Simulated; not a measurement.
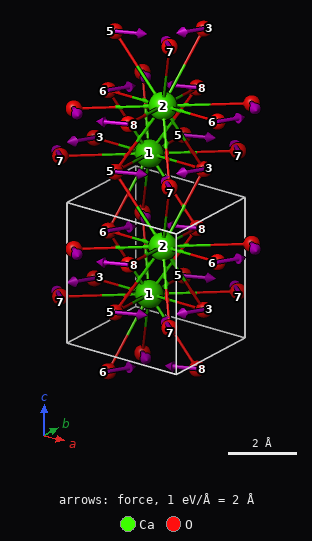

Starting geometry of a crystal of CaO$_{3}$ (built on the Ni3Sn (D0_19)_194 type) (coarse preliminary run) with the computed forces as purple arrows. Style: ball-and-stick. Shown: the cell of the calculation, repeated 1 × 1 × 2 with one cell outlined, slightly off an axis.

Case: Ni3Sn (D0_19) type (P6_3/mmc, No. 194).

Theory: DFT PBE, scalar-relativistic, plane waves, PAW. Settings: plane-wave cutoff 420 eV; k-point mesh 6 × 6 × 4; occupations gaussian; smearing width 0.1 eV; collinear spin; cell and atoms relaxed; force threshold 0.04 eV/Å; at most 70 steps.

**What follows when this structure is relaxed?**

It isn't relaxed: the largest force vector, on O atoms, is 0.54 eV/Å. The atoms end up moving mostly along the starting forces (cosine between the two patterns 1.00). Over 7 accepted moves (10 points after the start) the energy falls by 166 meV per atom. Largest force component: 0.54 eV/Å at the start, under 0.0001 eV/Å at the end. Pressure: −6.83 GPa at the start and −0.08 GPa at the end. The line search rejected the trial step at point 3 of the run, counted from 0. The SCF was repeated twice at an unchanged geometry on a basis and grid sized afresh for the cell, which shifted the energy by 2.5 meV per atom at most. The largest moves relative to the cell, 0.37 Å, are those of O atoms. Ca stays in place. The drawn cell changes as follows: a = b 5.295 → 5.081 Å (−4.0 %), c 4.250 → 4.517 Å (+6.3 %); the volume changes by −2.1 %. Near-neighbour distances that change, for instance: Ca–O 2.616 → 2.507 Å, Ca–O 2.647 → 2.568 Å. Bond angles that change, for instance: Ca–O–Ca 108.7° → 128.5°, Ca–O–Ca 179.9° → 163.1°, Ca–O–Ca 90.0° → 93.7°. The space group stays P6_3/mmc (No. 194).

Limits of the set-up: the k-point mesh may be coarse for a cell with partly filled bands.

The PBE cell relaxation behind this (8 atoms in its input) took 2 min of wall time on one thread of Arm Neoverse V2, with a peak memory of 0.43 GiB. The command was `dft run input.yaml --threads 1 --pin off --max-ram 2560MiB --backend cpu --events-out ev --progress --plain --runs-dir out`. The host was shared, and the program was a development build.
